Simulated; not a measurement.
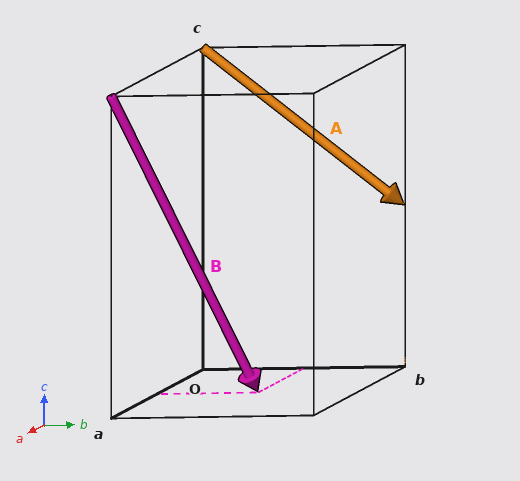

For GaSb, coordinates from a relaxation with DFT PBE, scalar-relativistic, plane waves, PAW; the starting structure was generated, so it need not be a known form of this composition: each arrow starts at a corner of the unit cell and ends on its surface; where a tip isn't a corner, dashed lines run from it parallel to the axes. Geometry calculated from the standardised cell; symmetry tolerance 0.002 Å.

a = 4.379 Å, b = 4.379 Å, c = 7.220 Å, α = 90.00°, β = 90.00°, γ = 120.00°.

Index the directions.

Answer. Arrow A runs from (0, 0, 1) to (0, 1, 1/2), so [0 2 −1], in four indices [−2 4 −2 −3]; Arrow B runs from (1, 0, 1) to (1/2, 1/2, 0), so [−1 1 −2], in four indices [−1 1 0 −2].

How long is the vector ua + vb + wc in each case, and what angles do the directions make?

Answer. A 11.350 Å; B 16.310 Å. A–B: 29.1°.

The PBE cell relaxation behind this (4 atoms in its input) took 80 s on one thread of Arm Neoverse V1, with a peak memory of 0.51 GiB. The host was shared, so the time is rough. The program was a development build.
